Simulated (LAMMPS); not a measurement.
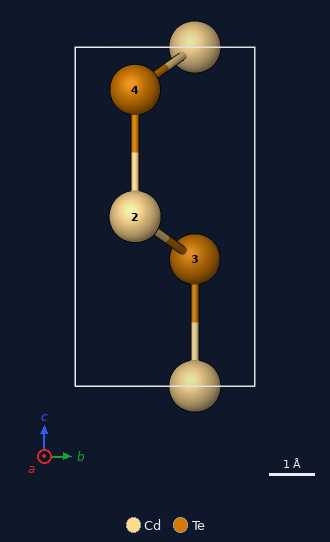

Fig. 1: The structure as given in the input (ball-and-stick view of the cell of the calculation, along the a axis; atoms are numbered from 1 in the order of the input). Near neighbours in the crystal (not all of them lie inside the picture): Cd has 4 Te at 2.84 Å; Te has 4 Cd at 2.84 Å.

**Geometry relaxation of CdTe**

- system: CdTe (P6₃mc, 4 atoms in the cell)
- method: classical potential CdTeZnSeHgS0.sw (style sw) (LAMMPS 22 Jul 2025 update 4)

The structure was built on a prototype by a generator. The geometry comes from this level: r2SCAN.

The input:
```
units metal
boundary p p p
atom_style atomic
read_data data.lmp
pair_style sw
pair_coeff * * CdTeZnSeHgS0.sw Cd Te
thermo_style custom step pe press pxx pyy pzz pyz pxz pxy vol fmax
thermo_modify format float %.8f
dump 1 all custom 10 dump.lmp id type x y z fx fy fz
dump_modify 1 sort id format float %.8f
thermo 10
fix 1 all box/relax tri 0.0 vmax 0.001
min_style cg
minimize 0.0 1.0e-6 400 4000
minimize 0.0 1.0e-6 400 4000
unfix 1
undump 1
write_dump all custom end.lmp id type x y z modify sort id format float %.8f
run 0
```

File data.lmp:
```
crystal

4 atoms
2 atom types

0.0 4.63410838 xlo xhi
0.0 4.01325558 ylo yhi
0.0 7.59631420 zlo zhi
-2.31705419 0.00000000 0.00000000 xy xz yz

Masses

1 112.4140
2 127.6000

Atoms

1 1 0.00000000 2.67550372 0.00201736
2 1 2.31705419 1.33775186 3.80017446
3 2 0.00000000 2.67550372 2.84660046
4 2 2.31705419 1.33775186 6.64475756
```

Machine: 1 thread of Arm Neoverse V2, 24 GiB of memory available, shared host.

Run as:
```bash
lmp -in in.lmp -log none -nocite
```

Log:
```
using 1 OpenMP thread(s) per MPI task
Reading data file ...
  triclinic box = (0 0 0) to (4.6341084 4.0132556 7.5963142) with tilt (-2.3170542 0 0)
WARNING: Triclinic box skew is large. LAMMPS will run inefficiently. (src/src/domain.cpp:221)
  1 by 1 by 1 MPI processor grid
  reading atoms ...
  4 atoms
  read_data CPU = 0.000 seconds
Neighbor list info ...
  max neighbors/atom: 2000, page size: 100000
  master list distance cutoff = 6.6320004
  ghost atom cutoff = 6.6320004
  binsize = 3.3160002, bins = 3 2 3
  1 neighbor lists, perpetual/occasional/extra = 1 0 0
  (1) pair sw, perpetual
      attributes: full, newton on
      pair build: full/bin/atomonly
      stencil: full/bin/3d
      bin: standard
Setting up cg style minimization ...
  Unit style    : metal
  Current step  : 0
WARNING: Energy due to 6 extra global DOFs will be included in minimizer energies
 (src/src/min.cpp:222)
Per MPI rank memory allocation (min/avg/max) = 4.201 | 4.201 | 4.201 Mbytes
   Step         PotEng         Press           Pxx            Pyy            Pzz            Pyz            Pxz            Pxy           Volume          Fmax
         0  -8.68520269 -15514.38251150 -14885.24931910 -14885.24915646 -16772.64905894 0.00000000 -0.00000000 0.00000000 141.27519799 0.00371203
        10  -8.70948294 -4625.21095879 -4351.58985755 -4350.21367700 -5173.82934182 0.00000000 -0.00000000 1362.07685861 137.43203709 0.02625259
        20  -8.71199652 50.90850220 58.30775132 58.12710664 36.29064865 0.00000000 -0.00000000 45.14731355 135.90680883 0.00082887
        30  -8.71199739 -0.04540829 -0.06900475 -0.06969152 0.00247140 -0.00000000 -0.00000000 -0.06126158 135.92305619 0.00000637
        34  -8.71199739 -0.00137571 -0.00126597 -0.00284176 -0.00001939 0.00000000 -0.00000000 -0.00275087 135.92304215 0.00000039
Loop time of 0.000877782 on 1 procs for 34 steps with 4 atoms

100.0% CPU use with 1 MPI tasks x 1 OpenMP threads

Minimization stats:
  Stopping criterion = force tolerance
  Energy initial, next-to-last, final =
     -8.68520269064967  -8.71199738601096    -8.711997386011
  Force two-norm initial, final = 2.373372 8.7324059e-07
  Force max component initial, final = 1.4789627 3.9230147e-07
  Final line search alpha, max atom move = 1 3.9230147e-07
  Iterations, force evaluations = 34 52

MPI task timing breakdown:
Section |  min time  |  avg time  |  max time  |%varavg| %total
---------------------------------------------------------------
Pair    | 0.00059075 | 0.00059075 | 0.00059075 |   0.0 | 67.30
Neigh   | 0          | 0          | 0          |   0.0 |  0.00
Comm    | 3.1501e-05 | 3.1501e-05 | 3.1501e-05 |   0.0 |  3.59
Output  | 5.6818e-05 | 5.6818e-05 | 5.6818e-05 |   0.0 |  6.47
Modify  | 0          | 0          | 0          |   0.0 |  0.00
Other   |            | 0.0001987  |            |       | 22.64

Nlocal:              4 ave           4 max           4 min
Histogram: 1 0 0 0 0 0 0 0 0 0
Nghost:            156 ave         156 max         156 min
Histogram: 1 0 0 0 0 0 0 0 0 0
Neighs:              0 ave           0 max           0 min
Histogram: 1 0 0 0 0 0 0 0 0 0
FullNghs:          128 ave         128 max         128 min
Histogram: 1 0 0 0 0 0 0 0 0 0

Total # of neighbors = 128
Ave neighs/atom = 32
Neighbor list builds = 0
Dangerous builds = 0
Setting up cg style minimization ...
  Unit style    : metal
  Current step  : 34
WARNING: Energy due to 6 extra global DOFs will be included in minimizer energies
 (src/src/min.cpp:222)
Per MPI rank memory allocation (min/avg/max) = 5.452 | 5.452 | 5.452 Mbytes
   Step         PotEng         Press           Pxx            Pyy            Pzz            Pyz            Pxz            Pxy           Volume          Fmax
        34  -8.71199739 -0.00137571 -0.00126597 -0.00284176 -0.00001939 0.00000000 0.00000000 -0.00275087 135.92304215 0.00000039
        35  -8.71199739 0.00266102 0.00272764 0.00409040 0.00116501 0.00000000 -0.00000000 0.00455545 135.92304086 0.00000015
Loop time of 7.4152e-05 on 1 procs for 1 steps with 4 atoms

101.1% CPU use with 1 MPI tasks x 1 OpenMP threads

Minimization stats:
  Stopping criterion = force tolerance
  Energy initial, next-to-last, final =
       -8.711997386011    -8.711997386011  -8.71199738601101
  Force two-norm initial, final = 8.713255e-07 6.9296735e-07
  Force max component initial, final = 3.9230147e-07 4.4625563e-07
  Final line search alpha, max atom move = 1 4.4625563e-07
  Iterations, force evaluations = 1 2

MPI task timing breakdown:
Section |  min time  |  avg time  |  max time  |%varavg| %total
---------------------------------------------------------------
Pair    | 3.4977e-05 | 3.4977e-05 | 3.4977e-05 |   0.0 | 47.17
Neigh   | 0          | 0          | 0          |   0.0 |  0.00
Comm    | 2.96e-06   | 2.96e-06   | 2.96e-06   |   0.0 |  3.99
Output  | 0          | 0          | 0          |   0.0 |  0.00
Modify  | 0          | 0          | 0          |   0.0 |  0.00
Other   |            | 3.622e-05  |            |       | 48.84

Nlocal:              4 ave           4 max           4 min
Histogram: 1 0 0 0 0 0 0 0 0 0
Nghost:            271 ave         271 max         271 min
Histogram: 1 0 0 0 0 0 0 0 0 0
Neighs:              0 ave           0 max           0 min
Histogram: 1 0 0 0 0 0 0 0 0 0
FullNghs:          152 ave         152 max         152 min
Histogram: 1 0 0 0 0 0 0 0 0 0

Total # of neighbors = 152
Ave neighs/atom = 38
Neighbor list builds = 0
Dangerous builds = 0
WARNING: No fixes with time integration, atoms won't move
Setting up Verlet run ...
  Unit style    : metal
  Current step  : 35
  Time step     : 0.001
Per MPI rank memory allocation (min/avg/max) = 3.076 | 3.076 | 3.076 Mbytes
   Step         PotEng         Press           Pxx            Pyy            Pzz            Pyz            Pxz            Pxy           Volume          Fmax
        35  -8.71199739 0.00266102 0.00272764 0.00409040 0.00116501 0.00000000 -0.00000000 0.00455545 135.92304086 0.00000015
Loop time of 9.23e-07 on 1 procs for 0 steps with 4 atoms

108.3% CPU use with 1 MPI tasks x 1 OpenMP threads

MPI task timing breakdown:
Section |  min time  |  avg time  |  max time  |%varavg| %total
---------------------------------------------------------------
Pair    | 0          | 0          | 0          |   0.0 |  0.00
Neigh   | 0          | 0          | 0          |   0.0 |  0.00
Comm    | 0          | 0          | 0          |   0.0 |  0.00
Output  | 0          | 0          | 0          |   0.0 |  0.00
Modify  | 0          | 0          | 0          |   0.0 |  0.00
Other   |            | 9.23e-07   |            |       |100.00

Nlocal:              4 ave           4 max           4 min
Histogram: 1 0 0 0 0 0 0 0 0 0
Nghost:            271 ave         271 max         271 min
Histogram: 1 0 0 0 0 0 0 0 0 0
Neighs:              0 ave           0 max           0 min
Histogram: 1 0 0 0 0 0 0 0 0 0
FullNghs:          152 ave         152 max         152 min
Histogram: 1 0 0 0 0 0 0 0 0 0

Total # of neighbors = 152
Ave neighs/atom = 38
Neighbor list builds = 0
Dangerous builds = 0
```

Trajectory as extended XYZ (Å, eV, eV/Å), 6 frames, from step=0 to step=35:
```
4
Lattice="4.6341 0.0000 0.0000 -2.3171 4.0133 0.0000 0.0000 0.0000 7.5963" Properties=species:S:1:pos:R:3:forces:R:3 step=0 energy=-8.68520 pressure_GPa=-1.55
Cd    0.0000    2.6755    0.0020    0.0000   0.0000   0.0037
Cd    2.3171    1.3378    3.8002    0.0000   0.0000   0.0037
Te    0.0000    2.6755    2.8466    0.0000   0.0000  -0.0037
Te    2.3171    1.3378    6.6448    0.0000   0.0000  -0.0037
4
Lattice="4.5937 0.0000 0.0000 -2.3129 3.9782 0.0000 0.0000 0.0000 7.5204" Properties=species:S:1:pos:R:3:forces:R:3 step=10 energy=-8.70948 pressure_GPa=-0.46
Cd    0.0097    2.6697    0.0399    0.0263   0.0002  -0.0086
Cd    2.3115    1.3436    3.8001   -0.0263  -0.0002  -0.0086
Te    0.0097    2.6697    2.8561    0.0263   0.0002   0.0086
Te    2.3115    1.3436    6.6163   -0.0263  -0.0002   0.0086
4
Lattice="4.5803 0.0000 0.0000 -2.2909 3.9666 0.0000 0.0000 0.0000 7.4805" Properties=species:S:1:pos:R:3:forces:R:3 step=20 energy=-8.71200 pressure_GPa=0.01
Cd    0.0265    2.6677    0.0580    0.0003   0.0000  -0.0008
Cd    2.3167    1.3455    3.7983   -0.0003   0.0000  -0.0008
Te    0.0265    2.6677    2.8630    0.0003   0.0000   0.0008
Te    2.3167    1.3455    6.6032   -0.0003   0.0000   0.0008
4
Lattice="4.5806 0.0000 0.0000 -2.2903 3.9670 0.0000 0.0000 0.0000 7.4802" Properties=species:S:1:pos:R:3:forces:R:3 step=30 energy=-8.71200 pressure_GPa=-0.00
Cd    0.0267    2.6678    0.0581    0.0000   0.0000   0.0000
Cd    2.3171    1.3455    3.7982    0.0000   0.0000   0.0000
Te    0.0267    2.6678    2.8631    0.0000   0.0000   0.0000
Te    2.3171    1.3455    6.6032    0.0000   0.0000   0.0000
4
Lattice="4.5806 0.0000 0.0000 -2.2903 3.9669 0.0000 0.0000 0.0000 7.4802" Properties=species:S:1:pos:R:3:forces:R:3 step=34 energy=-8.71200 pressure_GPa=-0.00
Cd    0.0267    2.6678    0.0581    0.0000   0.0000   0.0000
Cd    2.3171    1.3455    3.7982    0.0000   0.0000   0.0000
Te    0.0267    2.6678    2.8631    0.0000   0.0000   0.0000
Te    2.3171    1.3455    6.6032    0.0000   0.0000   0.0000
4
Lattice="4.5806 0.0000 0.0000 -2.2903 3.9669 0.0000 0.0000 0.0000 7.4802" Properties=species:S:1:pos:R:3:forces:R:3 step=35 energy=-8.71200 pressure_GPa=0.00
Cd    0.0267    2.6678    7.5382    0.0000   0.0000   0.0000
Cd    2.3171    1.3455    3.7982    0.0000   0.0000   0.0000
Te    0.0267    2.6678    2.8631    0.0000   0.0000   0.0000
Te    2.3171    1.3455    6.6032    0.0000   0.0000   0.0000
```

Results in brief:

```json
{"quantity": "outcome", "value": "converged"}
{"quantity": "space group (tolerance 0.01 Å)", "value": "P6₃mc (186)"}
{"quantity": "potential energy", "value": "−8.7120 eV"}
{"quantity": "pressure", "value": "0.00 GPa"}
{"quantity": "final volume", "value": "135.92 Å³"}
{"quantity": "final cell", "value": "a = 4.581 Å, b = 4.581 Å, c = 7.480 Å, α = 90.00°, β = 90.00°, γ = 120.00°"}
{"quantity": "peak memory", "value": "0.03 GiB"}
```

Time and hardware: the LAMMPS run behind this (4 atoms in its input) took 0.1 s of wall time on one thread of Arm Neoverse V2. The machine was shared, so the time is rough.
